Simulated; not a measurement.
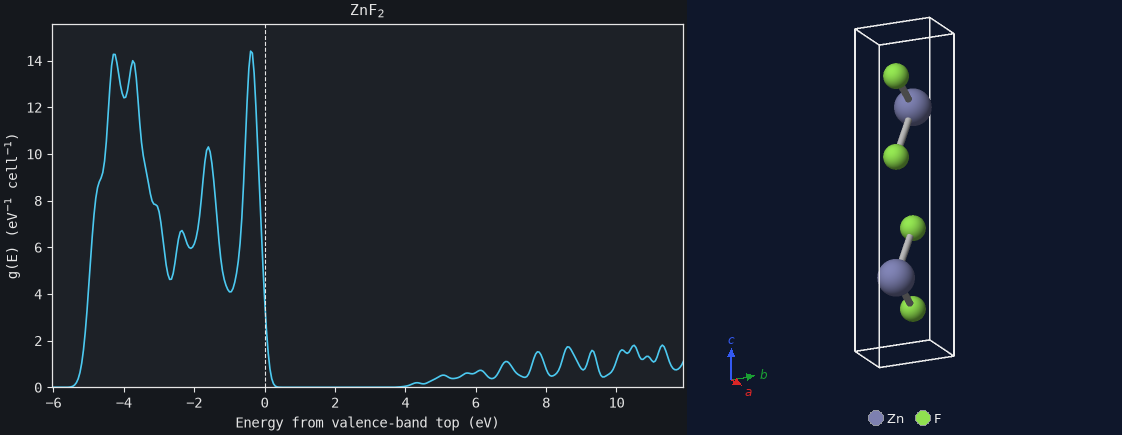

Density of states, beside the structure. Energies are counted from the top of the valence band. The curve is built from the levels of the k mesh with Gaussians 0.3 eV wide, which also blur the band edges.

Structure: ZnF₂, space group P6_3/mmc, 6 atoms in the cell, MoS2-164 type type.

DFT, r2SCAN+rVV10, plane waves, PAW, no spin polarisation, 12×12×4 k mesh, 500 eV cutoff, Fermi-Dirac smearing of 0.03 eV.

**Is there a gap at the Fermi level, and how wide?**

There is a gap; over the k points computed it is 3.89 eV (indirect; the smallest direct gap is 4.34 eV).

**How wide is the upper valence band?**

The upper group of valence states starts about 5.3 eV under the valence-band top, with a gap beneath it; it holds about 44 electrons a cell.

The r2SCAN+rVV10 single point behind this (6 atoms in its input) took 15 s of wall time on 2 threads of Arm Neoverse V1, with a peak memory of 0.64 GiB. The host was shared with other jobs. The program was a development build.
